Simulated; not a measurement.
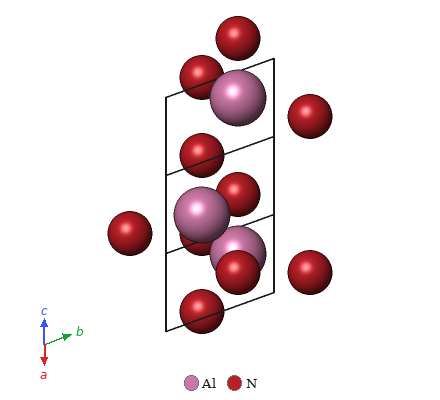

The structure, seen along [201]; the drawing may span several cells.

Given this structure, coordinates from a relaxation with the program, DFT PBE, scalar-relativistic, plane waves, PAW; the starting structure was generated, so it need not be a known form of this composition, written in its standard cell:

```
Al N
1.0
     3.13019    0.00000    0.00000
    -1.56509    2.71082    0.00000
     0.00000    0.00000    5.01816
Al N
2 2
Direct
  0.33333 0.66667 0.99673
  0.66667 0.33333 0.49673
  0.33333 0.66667 0.37827
  0.66667 0.33333 0.87827
```

Q: What does the kinematic electron diffraction pattern along [201] look like at 100 kV (B = 1 Å²)?

A: The spots form a centred rectangular net whose two shortest vectors correspond to d = 2.71 Å and 1.84 Å, 70.1° apart. They are 0 1 0 and 1 0 -2. The pattern has symmetry 2mm. Reflections such as 2 -2 -4, 2 0 -4 are allowed by the space group alone, but for these atoms absent or too weak to see.

Strongest reflections with d > 0.80 Å, one of each family (|F|² from tabulated Gaussian fits of the electron scattering factors, times a small damping for the curvature of the Ewald sphere):

| hkl | d (Å) | I (strongest = 100) |
| --- | --- | --- |
| 0 1 0 | 2.711 | 100 |
| 1 1 -2 | 1.328 | 33 |
| 1 0 -2 | 1.841 | 22 |
| 0 2 0 | 1.355 | 16 |
| 0 3 0 | 0.904 | 14 |
| 1 2 -2 | 0.949 | 2 |

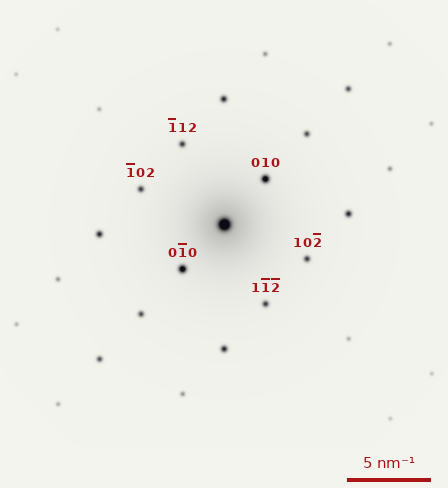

Calculated pattern, seen from the source side with [201] pointing towards the source.

Cost: a run of the PBE cell relaxation behind this (4 atoms in its input) needed 17 s (wall time) on one thread of AMD EPYC 7R13 (Zen 3). Command: `dft run input.yaml --threads 1 --pin off --max-ram 2560MiB --backend cpu --events-out ev --progress --plain --runs-dir out`. The host was shared with other jobs. The program was a development build.
